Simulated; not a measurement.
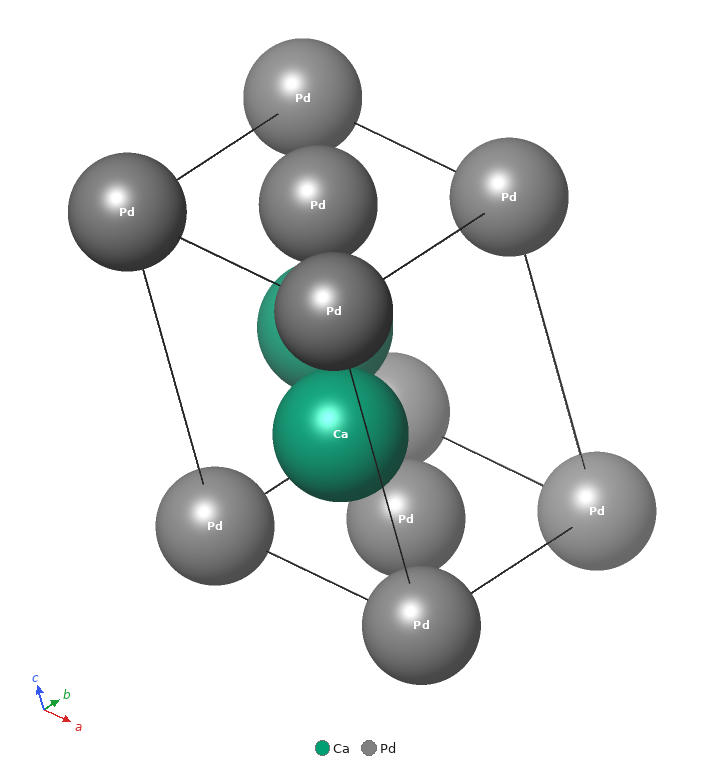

Figure: spheres-only view slightly off an axis. The cell (the run's own, in a reduced setting) is outlined; an atom on or near a face, edge or corner is repeated at each equivalent position.

```yaml
crystal:
  lattice:
    - [-1.54317, 2.67285, 0.00000]
    - [-4.62950, -2.67285, 0.00000]
    - [3.08633, 0.00000, 4.78110]
  atoms:
    - { symbol: Ca, position: [0.75005, 0.08335, 0.50000] }
    - { symbol: Ca, position: [0.25005, 0.58335, 0.50000] }
    - { symbol: Pd, position: [0.00000, 0.00000, 0.00000] }
    - { symbol: Pd, position: [0.50000, 0.50000, 0.00000] }
```

Run with DFT, PAW plane waves, PBEsol+U and these settings: an energy cutoff of 420 eV, k-points about 0.34 Å⁻¹ apart, Fermi-Dirac smearing of 0.1 eV, U_eff = 3.90 eV on Pd d, spinor wavefunctions.

Q: What net charge does each kind of atom have (Bader)?

A: Ca +0.99 e; Pd -0.99 e.

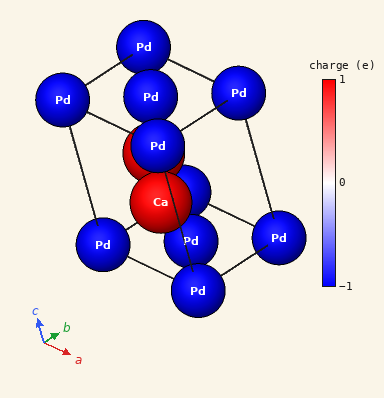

The atoms coloured by those charges.

The geometry is that of a generated cell, made by putting these elements into a known structure type (the compound may or may not exist in this form), without relaxation. It went into a calculation with the program.

Cost: the run behind this (4 atoms in its input) took 1.7 min of wall time on 2 threads (processor not recorded). The program was a development build.
